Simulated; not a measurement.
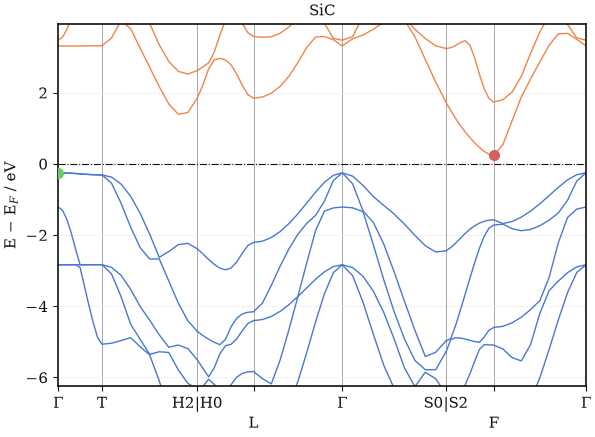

Band structure of SiC (ordered alloy on diamond lattice), space group R-3m (No. 166), 4 atoms in the primitive cell, relaxed with r2SCAN (a = 3.083 Å, c = 15.964 Å (hexagonal axes)). Level of theory: PBE, built-in PAW set, no spin polarisation, no spin-orbit coupling, 10×10×10 k mesh, 420 eV cutoff, Fermi-Dirac smearing of 0.02 eV. Energies are counted from the Fermi level.

The material is gapped. The gap along this path is 0.49 eV and indirect, from the valence-band top at Γ to the conduction-band bottom at F; the smallest direct gap is 1.81 eV, at F. At T the top valence band lies only 0.06 eV lower. Two bands meet at the valence-band top at Γ: it is doubly degenerate (spin aside). The direct gaps are 1.81 eV at F, 3.63 eV at T and 4.05 eV at L.

LDA, GGA and most meta-GGA functionals understate gaps. The usual form of SiC is one of its tetrahedral polytypes (6H, 4H, 3C). In reduced coordinates of the cell that was run, L is (0.5, 0, 0) and F is (0.5, 0.5, 0).

Cost: the PBE band structure behind this (4 atoms in its input) needed 2.8 s (wall time) on 2 threads of Arm Neoverse V2, with a peak memory of 0.34 GiB. The host was shared with other jobs. The program was a development build.
